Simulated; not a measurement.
## Electronic structure of NClO in real space

```yaml
crystal:
  lattice:
    - [-3.56455, 0.00182, -0.10724]
    - [-0.00274, -5.23229, 0.00658]
    - [0.26337, 0.00803, 5.78815]
  atoms:
    - { symbol: N, position: [0.05695, 0.21880, 0.84425] }
    - { symbol: N, position: [0.94305, 0.71885, 0.15575] }
    - { symbol: Cl, position: [0.50252, 0.90266, 0.77586] }
    - { symbol: Cl, position: [0.49746, 0.40273, 0.22414] }
    - { symbol: O, position: [0.04196, 0.36986, 0.70802] }
    - { symbol: O, position: [0.95805, 0.86996, 0.29198] }
```

Space group P2₁ (the run itself found P1); a cell that goes back to a database of computed crystals (as listed there, or changed since), not necessarily the ambient phase; started from the AlClO-59 prototype, which need not be the ambient phase; changed on purpose from its base cell (shaken).

Method: DFT, PBEsol, plane waves, PAW.

The density is the valence pseudo-density of a PAW calculation; it isn't the true density close to the nuclei.

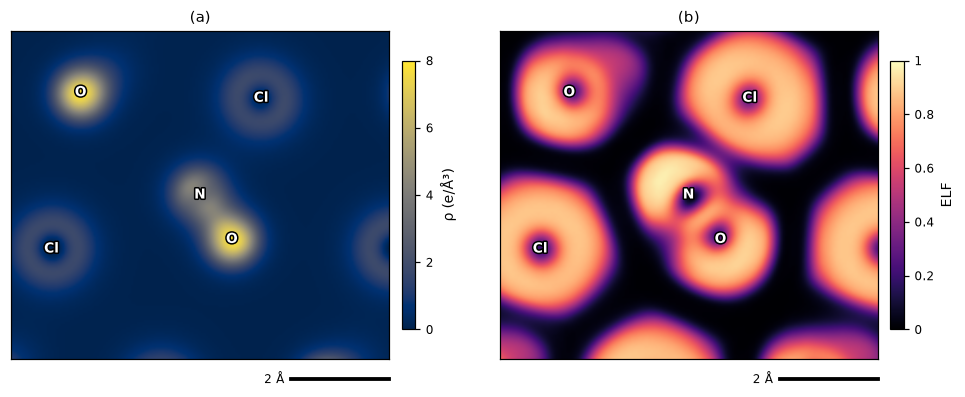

Figure 1. (a) valence electron density; (b) electron localisation function on the (111) plane of the conventional cell.

> What do the fields say about this system?

- The section cuts through N, Cl and O sites.
- Atoms just off the plane (N, 0.8 Å away) can leave unmarked features too.
- N–O (1.12 Å): the density is about 4.6 e/Å³ at the midpoint; the ELF peaks at about 0.80 between the atoms (inside overlapping PAW spheres, so only a guide): a short, multiple covalent bond.
- N–Cl (2.35 Å): the density is about 0.41 e/Å³ at the midpoint; the ELF peaks at about 0.85 in the valence shell of N, 0.6 Å from its nucleus, and drops to about 0.30 between the two atoms.
- Between the atoms the lowest density in this plane is 0.009 e/Å³.
- The ELF also peaks beside O and Cl, away from the bonds: lone-pair regions.

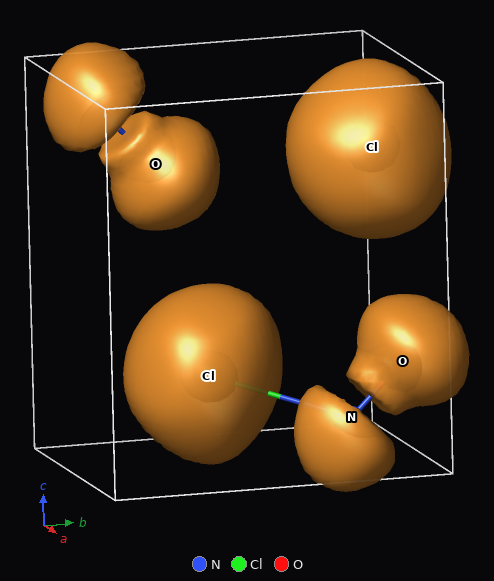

Figure 2. Isosurface of the ELF at 0.7 (orange), seen slightly off an axis. Only the valence region is drawn (cores and ρ < 0.01 e/Å³ removed). Sticks mark near contacts.

> What do the ELF domains correspond to?

The surface consists of two regions on O in which the atom's valence shell and bonds are merged, two lobes on N, pointing away from the bonds (lone pairs) and two regions wrapped around Cl (the valence shell of each), counted in one cell of 6 atoms. Any copies at cell faces, edges or corners count once.

> Metal or insulator at this level of theory?

It is gapped, with a Kohn–Sham gap of 1.6 eV on the k-point mesh, an upper bound to the gap of this method.

Timing: the PBEsol relaxation behind this (6 atoms in its input) took 6.9 min of wall time on 2 threads of Arm Neoverse V2, with a peak memory of 0.43 GiB. The command was `dft run input.yaml --threads 2 --pin off --max-ram 2211MiB --backend cpu --events-out ev --progress --plain --runs-dir out`. The host was shared with other jobs. The program was a development build.
